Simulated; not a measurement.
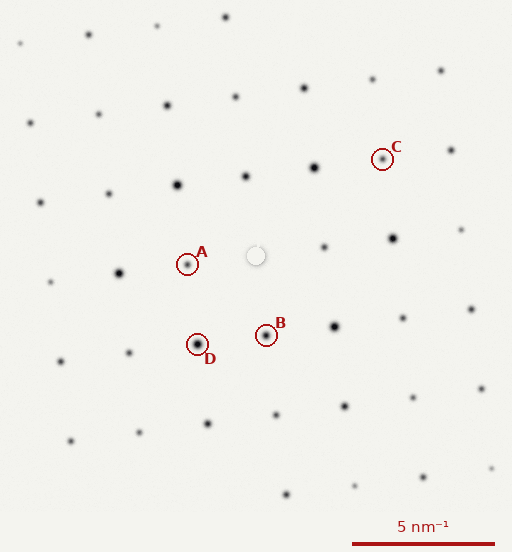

The pattern is a kinematic simulation for 200 kV electrons (no multiple scattering; isotropic B = 0.3 Å²). The zone axis points towards the electron source and the pattern is seen from the source side.

Crystal: ThSi2, space group P6/mmm (No. 191), a = 4.087 Å, c = 4.114 Å (hexagonal axes). Structure: coordinates from a relaxation at fixed volume with DFT PBEsol, scalar-relativistic, plane waves, PAW.

Spot A is indexed 0 0 -1 and spot B 0 1 0.

Q: Give hkl for C, D.

A: C = −2A − B = 0 -1 2 (d = 1.779 Å). D = A + B = 0 1 -1 (d = 2.683 Å).

Q: Which zone axis is this?

A: The cross product of A and B is parallel to [100]; every spot obeys hu + kv + lw = 0.

Q: What are the spacings of A and B and the angle between them?

A: d(A) = 4.114 Å, d(B) = 3.539 Å, and the angle is 90.0°.

A run of the PBEsol fixed-volume relaxation behind this (3 atoms in its input) took 2.4 s (wall time) on 4 threads of AMD EPYC 9B14 (Zen 4), with a peak memory of 0.49 GiB. The host was shared, so the time is rough. The program was a development build.
